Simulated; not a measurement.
Geometry relaxation, with input and output: CuI (part 2 of 2)

Continued. System: CuI (P6₃/mmc, 4 atoms in the cell). Method: DFT, PBEsol, plane waves, PAW, no spin polarisation; cutoff 420 eV, 6×6×4 k-mesh, Fermi–Dirac smearing of 0.02 eV. The structure was built on a prototype by a generator. The geometry comes from this level: PBE.

Geometry of the input (Å; fractional positions):
```
4.2112  0.0000  0.0000
-2.1056  3.6470  0.0000
0.0000  0.0000  6.2297
Cu 0.0000  0.0000  0.0000
Cu 0.0000  0.0000  0.5000
I  0.3333  0.6667  0.2500
I  0.6667  0.3333  0.7500
```

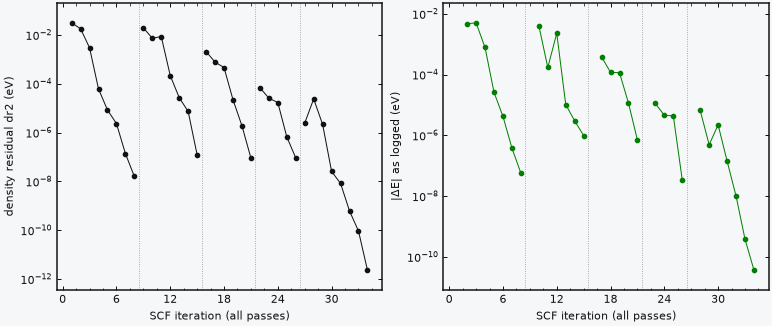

Figure 1. Convergence of the self-consistent field: density residual dr2 and size of the energy change against the SCF iteration. The dotted lines part the SCF passes of the relaxation: geometry steps, rejected trials and re-solves on a re-selected basis. The 5 passes take 5 to 8 iterations each, 34 in all.

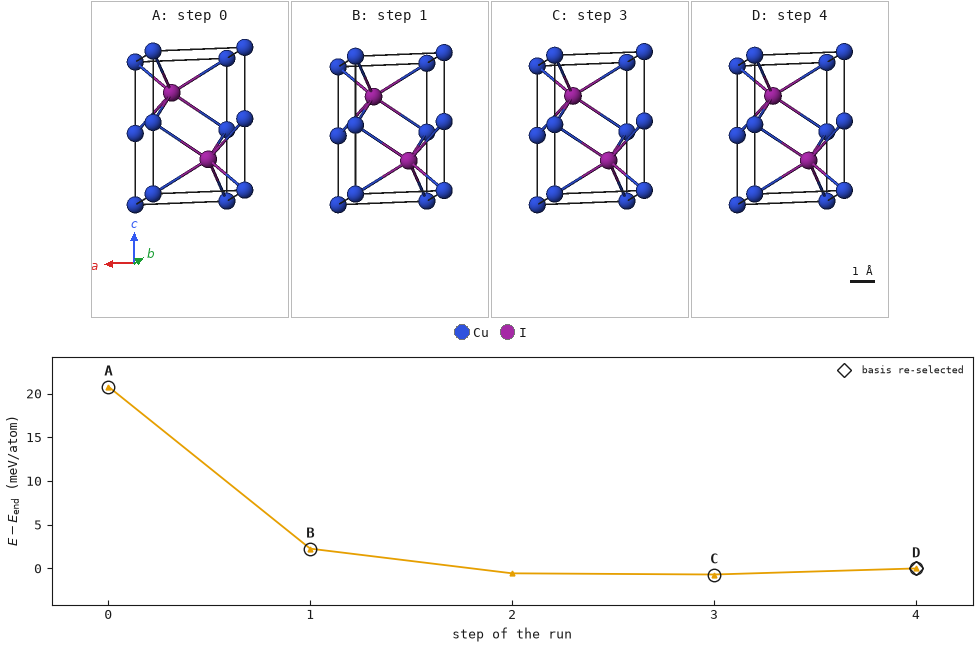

Figure 2. Frames of the relaxation (ball-and-stick view of the cell of the calculation, seen at an oblique angle) above the curves, on which the letters mark them (the first geometry is step 0 here and step 1 in the log).

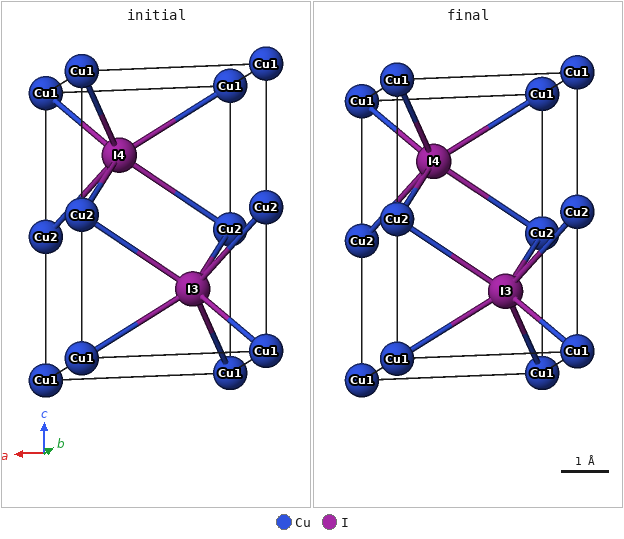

Figure 3. Before (left) and after (right) the relaxation, at one scale (ball-and-stick view of the cell of the calculation, seen at an oblique angle). The energy falls by 21.5 meV per atom in 3 geometry steps. All forces vanish by symmetry, so only the cell relaxes. Pressure: −3.61 GPa at the start and 0.01 GPa at the end. No atom moves by more than 0.005 Å relative to the cell. Cell: a = b 4.211 → 4.117 Å (−2.2 %), c 6.230 → 6.052 Å (−2.9 %). Volume −7.1 %. Among the contacts that change: Cu1–I3 2.887 → 2.818 Å. The space group stays P6_3/mmc (No. 194). A last SCF at the same geometry on a re-selected plane-wave basis shifts the energy by +0.7 meV per atom. (Atoms are counted from 1 in the order of the input.)

```
basis re-selected at this cell: Δ(F+E_penalty+E_count) = +2.779e-3 eV, ΔP = +0.012 GPa vs the last step (what re-selecting the basis moved, of the pressure what is left beyond the Pulay correction that the steps carried, after the strain that the cell walked since its last selection, with what the two solves' SCF thresholds leave and, on support functions, any second-order correction that the steps lacked; it is no measure of the basis error at this ecutwfc). This SCF's stress stands 2.09e-2 GPa from its target on what of the cell is left free (relax.cell.stress_tol is 5.00e-2 GPa) and its largest allowed force component is 3.70e-17 eV/Å (relax.f_tol is 5.00e-3 eV/Å): within both
SCF converged after 8 iterations
Free energy (F): -28041.755078 eV
Harris-Foulkes:  -28041.755078 eV  (|F-HF|=7.28e-12)
Internal energy: -28041.755078 eV  (E = F + TS)
E sigma→0 (E₀):  -28041.755078 eV
Entropy (-TS):   -0.000000 eV (-0.000 meV/atom)
Fermi energy:    11.697127 eV
--- Per-component energies (eV) ---
  E_band       = -1505.389592
  E_kinetic    = 982.138079
  E_local      = -13409.026112  (includes V_loc(G=0)·N_el)
  E_nonlocal   = 637.773958
  E_hartree    = 6275.662494
  E_xc         = -428.650771
  E_vxc        = -482.774239  (∫ρ·V_xc dr)
  E_paw        = -12753.982107  (= ΣΔE_a)
  E_vpaw       = -1784.826890  (= ΣTr[D̂ρ^β])
  E_aug_tail   = 0.000526  (compensation charges beyond the density's cutoff)
  E_ewald      = -9346.907833
  E_core_change = 1.236689  (= ΣΔE_core)
  E_smearing   = -0.000000  (= −TS)
  E_closure    = -0.000000  (closes the sum)
  Σ components = -28041.755078   (vs F -28041.755078, Δ=0.00e0)
--- Forces (eV/Å), atoms counted from 1 ---
  atom   1  Cu     0.00000000    -0.00000000    -0.00000000
  atom   2  Cu    -0.00000000    -0.00000000     0.00000000
  atom   3  I     -0.00000000     0.00000000     0.00000000
  atom   4  I     -0.00000000    -0.00000000     0.00000000
  max |Σ_I F_I| component: 9.25e-18 eV/Å
--- Stress (GPa, compression-positive) ---
        0.019419       0.000000      -0.000000
       -0.000000       0.019419       0.000000
       -0.000000       0.000000      -0.020947
  P = ⅓ Tr σ = 0.0060 GPa (0.060 kbar)
--- Relaxed structure (4 steps of the walk, 4 accepted, 1 SCFs on fresh bases) ---
  F+E_penalty+E_count = -28041.75507845 eV   max|allowed force component| = 3.701e-17 eV/Å   (the final SCF, on the basis selected at the relaxed cell)
  cell:  # Å, volume = 88.8393 Å³
    - [4.117228971739904, 0.0, 1.5663945230191093e-33]
    - [-2.058614485869952, 3.5656248827240398, -9.87957631212703e-34]
    - [2.3171938703918837e-33, -1.0492953375359475e-33, 6.051517825588565]
  atoms:
    - { symbol: Cu, position: [3.7407251719370547e-34, -4.666444032923114e-34, 5.330643098662963e-35] }
    - { symbol: Cu, position: [6.417183778775391e-34, 6.102510983893403e-35, 0.5] }
    - { symbol: I, position: [0.3333333333333333, 0.6666666666666667, 0.25] }
    - { symbol: I, position: [0.6666666666666667, 0.3333333333333333, 0.75] }
```

**Trajectory as extended XYZ (Å, eV, eV/Å), 5 frames, from step=1 to step=5**
```
4
Lattice="4.2112 0.0000 0.0000 -2.1056 3.6470 0.0000 0.0000 0.0000 6.2297" Properties=species:S:1:pos:R:3:forces:R:3 step=1 energy=-28041.67187 pressure_GPa=-3.61
Cu    0.0000    0.0000    0.0000    0.0000   0.0000   0.0000
Cu    0.0000    0.0000    3.1149    0.0000   0.0000   0.0000
I     0.0000    2.4314    1.5574    0.0000   0.0000   0.0000
I     2.1056    1.2157    4.6723    0.0000   0.0000   0.0000
4
Lattice="4.0739 0.0000 0.0000 -2.0370 3.5281 0.0000 0.0000 0.0000 6.0135" Properties=species:S:1:pos:R:3:forces:R:3 step=2 energy=-28041.74603 pressure_GPa=1.73
Cu    0.0000    0.0000    0.0000    0.0000   0.0000   0.0000
Cu    0.0000    0.0000    3.0067    0.0000   0.0000   0.0000
I     0.0000    2.3521    1.5034    0.0000   0.0000   0.0000
I     2.0370    1.1760    4.5101    0.0000   0.0000   0.0000
4
Lattice="4.1193 0.0000 0.0000 -2.0597 3.5674 0.0000 0.0000 0.0000 6.0719" Properties=species:S:1:pos:R:3:forces:R:3 step=3 energy=-28041.75732 pressure_GPa=-0.26
Cu    0.0000    0.0000    0.0000    0.0000   0.0000   0.0000
Cu    0.0000    0.0000    3.0360    0.0000   0.0000   0.0000
I     0.0000    2.3783    1.5180    0.0000   0.0000   0.0000
I     2.0597    1.1891    4.5539    0.0000   0.0000   0.0000
4
Lattice="4.1172 0.0000 0.0000 -2.0586 3.5656 0.0000 0.0000 0.0000 6.0515" Properties=species:S:1:pos:R:3:forces:R:3 step=4 energy=-28041.75786 pressure_GPa=-0.01
Cu    0.0000    0.0000    0.0000    0.0000   0.0000   0.0000
Cu    0.0000    0.0000    3.0258    0.0000   0.0000   0.0000
I     0.0000    2.3771    1.5129    0.0000   0.0000   0.0000
I     2.0586    1.1885    4.5386    0.0000   0.0000   0.0000
4
Lattice="4.1172 0.0000 0.0000 -2.0586 3.5656 0.0000 0.0000 0.0000 6.0515" Properties=species:S:1:pos:R:3:forces:R:3 step=5 energy=-28041.75508 pressure_GPa=0.01
Cu    0.0000    0.0000    0.0000    0.0000   0.0000   0.0000
Cu    0.0000    0.0000    3.0258    0.0000   0.0000   0.0000
I     0.0000    2.3771    1.5129    0.0000   0.0000   0.0000
I     2.0586    1.1885    4.5386    0.0000   0.0000   0.0000
```

**Summary**

- outcome: converged
- space group (tolerance 0.01 Å): P6₃/mmc (194)
- electrons treated: 72
- free energy: −28041.7551 eV
- Fermi energy: 11.697 eV
- pressure: 0.01 GPa
- final volume: 88.84 Å³
- largest force (length of the vector) at the end: under 0.001 eV/Å
- final cell: a = 4.117 Å, b = 4.117 Å, c = 6.052 Å, α = 90.00°, β = 90.00°, γ = 120.00°
- wall time: 26 s (CPU time 45 s)
- peak memory: 0.45 GiB

Hardware used: 2 threads of Intel Xeon at 2.5 GHz (Skylake/Cascade Lake). The host was shared, and the program was a development build.
